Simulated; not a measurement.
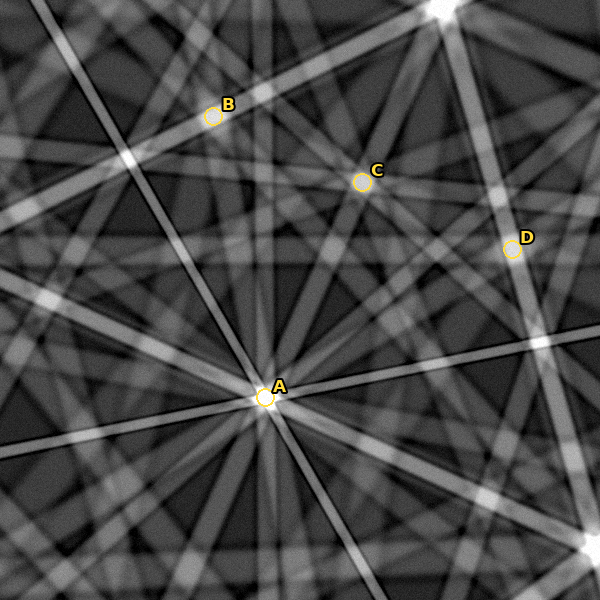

Simulated Kikuchi (electron backscatter) pattern at 20 kV: kinematic bands of width 2θ(Bragg) in gnomonic projection, seen from the camera side; the frame spans ±31° from its centre. Crystal: Ca, space group Fd-3m (No. 227), a = 8.66 Å. Structure: the input geometry of an electronic-structure calculation (not necessarily at equilibrium); the starting structure was generated, so it need not be a known form of this composition.

Pole A is [110] and pole B is [131].

Q: Index the poles C and D.

A: C is [130], 26.6° from A and 17.5° from B. D is [13-1], 31.5° from A and 35.1° from B.

Q: Which band joins A and C, and how wide is it?

A: It comes from the planes common to both zones. The strongest order is 0 0 4 with d = 2.165 Å, so the band is 2θ = 2.3° wide (λ = 0.0859 Å).

Time and hardware: the run behind this (2 atoms in its input) took 21 s (wall time) on one thread of Intel Xeon Platinum 8259CL (Skylake/Cascade Lake). The host was shared with other jobs. The program was a development build.
